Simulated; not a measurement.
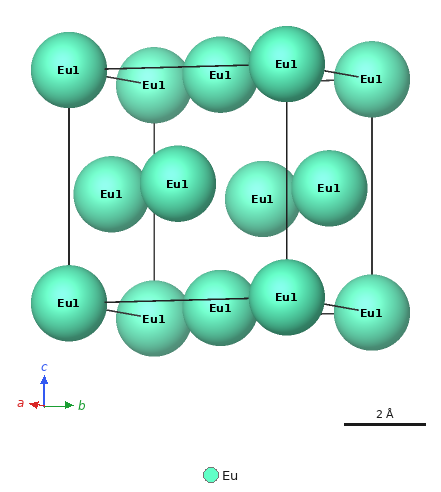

Figure 1. The structure as given in the input (spheres-only view of the cell 4 times as large as that of the calculation, set on its symmetry axes, seen at an oblique angle; atoms are numbered from 1 in the order of the input).

# Two runs on Eu

System: Eu (Fm-3m, 1 atom in the cell).
Method of the first run: DFT PBE, scalar-relativistic, plane waves, PAW, spin-polarised.

The structure was made by a generator; it need not be a known phase. Text and figures count atoms from 1; the logs count them from 0 in places.

## The input, the first run
```yaml
crystal:
  lattice:
    - [0.0, 2.8930847328, 2.8930847328]
    - [2.8930847328, 0.0, 2.8930847328]
    - [2.8930847328, 2.8930847328, 0.0]
  atoms:
    - { symbol: Eu, position: [0.0, 0.0, 0.0], spin: 7.89 }
basis:
  ecutwfc: 600
  ecutrho_ratio: 5
kpoints:
  mp_grid: { grid: [6, 6, 6] }
hamiltonian:
  xc: pbe
scf:
  occupations: { method: gaussian, width: 0.05 }
output:
  forces: true
  stress: true
  eigenvalues: true
  populations: true
magnetization:
  spin_polarized: true
```

Hardware: 4 threads of an x86-64 CPU, shared host.

## Output, shortened to warnings, some set-up lines, iterations and results (the first run)
```
Warning: where an SCF of this run starts from atoms to list the orders of its open shells, Eu (site 0, from 0) starts with 6.32 μB on its 4f shell and 0.68 μB on its 5d shell, in the place of the 7.89 μB that the deck gives it: its open shells can hold no more by Hund's first rule. To start from spheres of the given moment, type scf.initial_density.shell_occupations: []
Basis set: ecut = 600 eV, 1639 PW (Γ), exchange–correlation on 80×80×80 points (8 copies of the dense FFT grid, shifted against one another)
Symmetry: 48 space group operations
k-points: 16 of 216
Initial density: superposition of atomic densities (chi_scale 0.1, normalization cell)
[...]
SCF iter   1: F=—  HF=-8765.402691 eV  |F-HF|=—  |Δ(HF+E_count)|=         —  Δρ=4.70e-2 (↑4.70e-2 ↓1.81e-2)  dr2=3.94e-1  dr2_m=4.45e-1  M=7.341 μB ∫|m|=7.341 μB  β_m=0.30  …
SCF iter   2: F=—  HF=-8765.752621 eV  |F-HF|=—  |Δ(HF+E_count)|=   3.50e-1  Δρ=2.27e-2 (↑2.27e-2 ↓1.41e-2)  dr2=2.61e-2  dr2_m=1.46e-1  M=7.338 μB ∫|m|=7.338 μB  β_m=0.39  …
SCF iter   3: F=—  HF=-8766.028629 eV  |F-HF|=—  |Δ(HF+E_count)|=   2.76e-1  Δρ=1.71e-2 (↑1.71e-2 ↓7.38e-3)  dr2=3.54e-2  dr2_m=6.42e-2  M=7.404 μB ∫|m|=7.404 μB  β_m=0.56  …
SCF iter   4: F=—  HF=-8766.351532 eV  |F-HF|=—  |Δ(HF+E_count)|=   3.23e-1  Δρ=6.09e-3 (↑6.09e-3 ↓1.56e-3)  dr2=1.51e-2  dr2_m=4.22e-3  M=7.444 μB ∫|m|=7.444 μB  β_m=0.78  …
SCF iter   5: F=—  HF=-8766.447661 eV  |F-HF|=—  |Δ(HF+E_count)|=   9.61e-2  Δρ=4.18e-3 (↑4.18e-3 ↓4.14e-4)  dr2=6.68e-3  dr2_m=2.04e-3  M=7.444 μB ∫|m|=7.444 μB  β_m=0.87  …
SCF iter   6: F=—  HF=-8766.465538 eV  |F-HF|=—  |Δ(HF+E_count)|=   1.79e-2  Δρ=2.63e-4 (↑2.63e-4 ↓1.16e-4)  dr2=9.93e-6  dr2_m=1.45e-5  M=7.444 μB ∫|m|=7.444 μB  β_m=0.93  …
SCF iter   7: F=—  HF=-8766.464223 eV  |F-HF|=—  |Δ(HF+E_count)|=   1.32e-3  Δρ=2.90e-4 (↑2.90e-4 ↓4.89e-5)  dr2=2.89e-5  dr2_m=1.04e-5  M=7.444 μB ∫|m|=7.444 μB  β_m=0.93  …
SCF iter   8: F=—  HF=-8766.464297 eV  |F-HF|=—  |Δ(HF+E_count)|=   7.44e-5  Δρ=2.65e-5 (↑2.65e-5 ↓1.74e-5)  dr2=8.13e-8  dr2_m=2.05e-7  M=7.444 μB ∫|m|=7.444 μB  β_m=0.97  …
SCF iter   9: F=—  HF=-8766.464301 eV  |F-HF|=—  |Δ(HF+E_count)|=   3.26e-6  Δρ=9.27e-6 (↑9.27e-6 ↓3.66e-6)  dr2=4.83e-8  dr2_m=1.42e-8  M=7.444 μB ∫|m|=7.444 μB  β_m=0.98  …
SCF iter  10: F=—  HF=-8766.464301 eV  |F-HF|=—  |Δ(HF+E_count)|=   2.25e-7  Δρ=1.54e-5 (↑1.54e-5 ↓5.11e-7)  dr2=1.05e-7  dr2_m=2.56e-8  M=7.444 μB ∫|m|=7.444 μB  β_m=0.89  …
SCF iter  11: F=-8766.464301 eV  HF=-8766.464301 eV  |F-HF|=2.08e-9  |Δ(HF+E_count)|=   1.26e-8  Δρ=2.22e-6 (↑2.22e-6 ↓8.85e-8)  dr2=2.15e-9  dr2_m=5.34e-10  M=7.444 μB …
SCF 1 converged in 11 iterations: F = -8766.464301 eV  dr2 = 2.15e-9
SCF converged after 11 iterations
Magnetization: 7.4444 μB (12.2222 up, 4.7778 down)
Absolute magnetization: 7.4444 μB (∫|ρ↑−ρ↓|, with the PAW one-centre terms)
Spin contamination: 0.0042 ħ² per cell (⟨S²⟩ above its minimum at these occupations)
Per-site moments (μB) at R_I (Å): [(7.170412960625056, 1.6877188623158743)]
Free energy (F): -8766.464301 eV
Harris-Foulkes:  -8766.464301 eV  (|F-HF|=2.08e-9)
Internal energy: -8766.462906 eV  (E = F + TS)
E sigma→0 (E₀):  -8766.463603 eV
Entropy (-TS):   -0.001395 eV (-1.395 meV/atom)
Fermi energy:    7.585930 eV
--- Per-component energies (eV) ---
  E_band       = -70.994649
  E_kinetic    = 348.105542
  E_local      = -2284.035352  (includes V_loc(G=0)·N_el)
  E_nonlocal   = 476.278759
  E_hartree    = 906.706988
  E_xc         = -175.426822
  E_vxc        = -200.453015  (∫ρ·V_xc dr)
  E_paw        = -6389.342155  (= ΣΔE_a)
  E_vpaw       = -224.301837  (= ΣTr[D̂ρ^β])
  E_aug_tail   = 0.000000  (compensation charges beyond the density's cutoff)
  E_ewald      = -1648.749866
  E_smearing   = -0.001395  (= −TS)
  E_closure    = 0.000000  (closes the sum)
  Σ components = -8766.464301   (vs F -8766.464301, Δ=0.00e0)
--- Forces (eV/Å), atoms counted from 1 ---
  atom   1  Eu     0.00000000    -0.00000000     0.00000000
  max |Σ_I F_I| component: 1.85e-32 eV/Å
--- Stress (GPa, compression-positive) ---
       -1.605358      -0.000000      -0.000000
       -0.000000      -1.605358       0.000000
       -0.000000       0.000000      -1.605358
  P = ⅓ Tr σ = -1.6054 GPa (-16.054 kbar)
--- Löwdin populations: 1 site ---
  site symbol       q [e]    m [muB]
     0     Eu     16.9643     7.4292
  spilling = 0.002100 (of n_electrons = 17.000000)
```

The input of the second run differs as follows (lines with − go, lines with + come):
```diff
-    - [0.0, 2.8930847328, 2.8930847328]
-    - [2.8930847328, 0.0, 2.8930847328]
-    - [2.8930847328, 2.8930847328, 0.0]
+    - [0.0, 2.9041182077, 2.9041182077]
+    - [2.9041182077, 0.0, 2.9041182077]
+    - [2.9041182077, 2.9041182077, 0.0]
-    - { symbol: Eu, position: [0.0, 0.0, 0.0], spin: 7.89 }
+    - { symbol: Eu, position: [0.0, 0.0, 0.0], spin: 7.0 }
```

How does the second run compare with the first run?

With the same functional and potentials, the second run lies 5.7 meV per atom higher. The volume per atom goes from 48.43 to 48.99 Å³. The SCF takes 10 iterations against 11.

## Output, shortened to warnings, some set-up lines, iterations and results (the second run)
```
Basis set: ecut = 600 eV, 1639 PW (Γ), exchange–correlation on 80×80×80 points (8 copies of the dense FFT grid, shifted against one another)
Symmetry: 48 space group operations
k-points: 16 of 216
Initial density: superposition of atomic densities (chi_scale 0.1, normalization cell)
[...]
SCF iter   1: F=—  HF=-8765.376717 eV  |F-HF|=—  |Δ(HF+E_count)|=         —  Δρ=4.75e-2 (↑4.75e-2 ↓1.80e-2)  dr2=4.13e-1  dr2_m=4.55e-1  M=7.345 μB ∫|m|=7.345 μB  β_m=0.30  …
SCF iter   2: F=—  HF=-8765.736883 eV  |F-HF|=—  |Δ(HF+E_count)|=   3.60e-1  Δρ=2.26e-2 (↑2.26e-2 ↓1.41e-2)  dr2=2.62e-2  dr2_m=1.47e-1  M=7.341 μB ∫|m|=7.341 μB  β_m=0.38  …
SCF iter   3: F=—  HF=-8766.011483 eV  |F-HF|=—  |Δ(HF+E_count)|=   2.75e-1  Δρ=1.72e-2 (↑1.72e-2 ↓7.44e-3)  dr2=3.62e-2  dr2_m=6.58e-2  M=7.409 μB ∫|m|=7.409 μB  β_m=0.56  …
SCF iter   4: F=—  HF=-8766.342335 eV  |F-HF|=—  |Δ(HF+E_count)|=   3.31e-1  Δρ=6.13e-3 (↑6.13e-3 ↓1.54e-3)  dr2=1.53e-2  dr2_m=4.34e-3  M=7.444 μB ∫|m|=7.444 μB  β_m=0.78  …
SCF iter   5: F=—  HF=-8766.438978 eV  |F-HF|=—  |Δ(HF+E_count)|=   9.66e-2  Δρ=4.40e-3 (↑4.40e-3 ↓4.65e-4)  dr2=7.83e-3  dr2_m=2.28e-3  M=7.444 μB ∫|m|=7.444 μB  β_m=0.87  …
SCF iter   6: F=—  HF=-8766.459936 eV  |F-HF|=—  |Δ(HF+E_count)|=   2.10e-2  Δρ=2.54e-4 (↑2.54e-4 ↓1.54e-4)  dr2=8.78e-6  dr2_m=1.70e-5  M=7.444 μB ∫|m|=7.444 μB  β_m=0.94  …
SCF iter   7: F=—  HF=-8766.458457 eV  |F-HF|=—  |Δ(HF+E_count)|=   1.48e-3  Δρ=3.24e-4 (↑3.24e-4 ↓5.63e-5)  dr2=3.87e-5  dr2_m=1.31e-5  M=7.444 μB ∫|m|=7.444 μB  β_m=0.94  …
SCF iter   8: F=—  HF=-8766.458552 eV  |F-HF|=—  |Δ(HF+E_count)|=   9.48e-5  Δρ=4.42e-5 (↑4.42e-5 ↓1.91e-5)  dr2=4.90e-7  dr2_m=3.82e-7  M=7.444 μB ∫|m|=7.444 μB  β_m=0.97  …
SCF iter   9: F=—  HF=-8766.458556 eV  |F-HF|=—  |Δ(HF+E_count)|=   4.21e-6  Δρ=7.46e-6 (↑7.46e-6 ↓4.13e-6)  dr2=1.52e-8  dr2_m=1.41e-8  M=7.444 μB ∫|m|=7.444 μB  β_m=0.98  …
SCF iter  10: F=-8766.458556 eV  HF=-8766.458556 eV  |F-HF|=2.22e-8  |Δ(HF+E_count)|=   2.14e-7  Δρ=7.06e-6 (↑7.06e-6 ↓5.15e-7)  dr2=2.33e-8  dr2_m=5.47e-9  M=7.444 μB …
SCF 1 converged in 10 iterations: F = -8766.458556 eV  dr2 = 2.33e-8
SCF converged after 10 iterations
Magnetization: 7.4444 μB (12.2222 up, 4.7778 down)
Absolute magnetization: 7.4444 μB (∫|ρ↑−ρ↓|, with the PAW one-centre terms)
Spin contamination: 0.0042 ħ² per cell (⟨S²⟩ above its minimum at these occupations)
Per-site moments (μB) at R_I (Å): [(7.172518564684848, 1.6941553843763935)]
Free energy (F): -8766.458556 eV
Harris-Foulkes:  -8766.458556 eV  (|F-HF|=2.22e-8)
Internal energy: -8766.457198 eV  (E = F + TS)
E sigma→0 (E₀):  -8766.457877 eV
Entropy (-TS):   -0.001358 eV (-1.358 meV/atom)
Fermi energy:    7.482571 eV
--- Per-component energies (eV) ---
  E_band       = -72.889790
  E_kinetic    = 347.898035
  E_local      = -2294.724881  (includes V_loc(G=0)·N_el)
  E_nonlocal   = 476.565780
  E_hartree    = 911.103130
  E_xc         = -175.318698
  E_vxc        = -200.310668  (∫ρ·V_xc dr)
  E_paw        = -6389.494714  (= ΣΔE_a)
  E_vpaw       = -224.515345  (= ΣTr[D̂ρ^β])
  E_aug_tail   = 0.000000  (compensation charges beyond the density's cutoff)
  E_ewald      = -1642.485851
  E_smearing   = -0.001358  (= −TS)
  E_closure    = 0.000000  (closes the sum)
  Σ components = -8766.458556   (vs F -8766.458556, Δ=0.00e0)
--- Forces (eV/Å), atoms counted from 1 ---
  atom   1  Eu    -0.00000000    -0.00000000     0.00000000
  max |Σ_I F_I| component: 1.80e-33 eV/Å
--- Stress (GPa, compression-positive) ---
       -1.703176      -0.000000      -0.000000
        0.000000      -1.703176       0.000000
       -0.000000       0.000000      -1.703176
  P = ⅓ Tr σ = -1.7032 GPa (-17.032 kbar)
--- Löwdin populations: 1 site ---
  site symbol       q [e]    m [muB]
     0     Eu     16.9631     7.4288
  spilling = 0.002170 (of n_electrons = 17.000000)
```

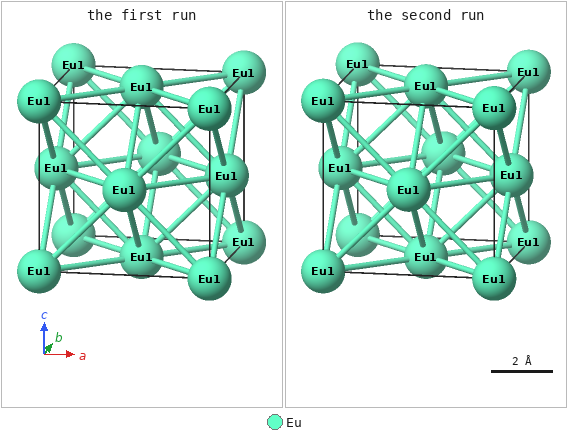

Figure 2. The two input geometries at one scale (ball-and-stick view of the cell 4 times as large as that of the calculation, set on its symmetry axes, seen slightly off an axis). No atom moves by more than 0.005 Å relative to the cell. Cell: a = b = c 5.786 → 5.808 Å (+0.4 %). Volume +1.1 %. Among the contacts that change: Eu1–Eu1 4.091 → 4.107 Å.

## The two runs side by side

```tsv
quantity	the first run	the second run
outcome	converged	converged
free energy per atom (eV)	−8766.4643	−8766.4586
energy per atom, smearing taken to zero (eV)	−8766.4636	−8766.4579
gap on the mesh (eV)	0.00	0.00
net moment of the cell (μB)	7.44	7.44
absolute moment of the cell (μB)	7.44	7.44
pressure (GPa)	−1.61	−1.70
volume per atom (Å³)	48.43	48.99
largest force (eV/Å)	0.000	0.000
SCF iterations	11	10
irreducible k-points	16	16
plane waves at Γ	1639	1639
wall time (shared host)	1.6 s	1.4 s
```
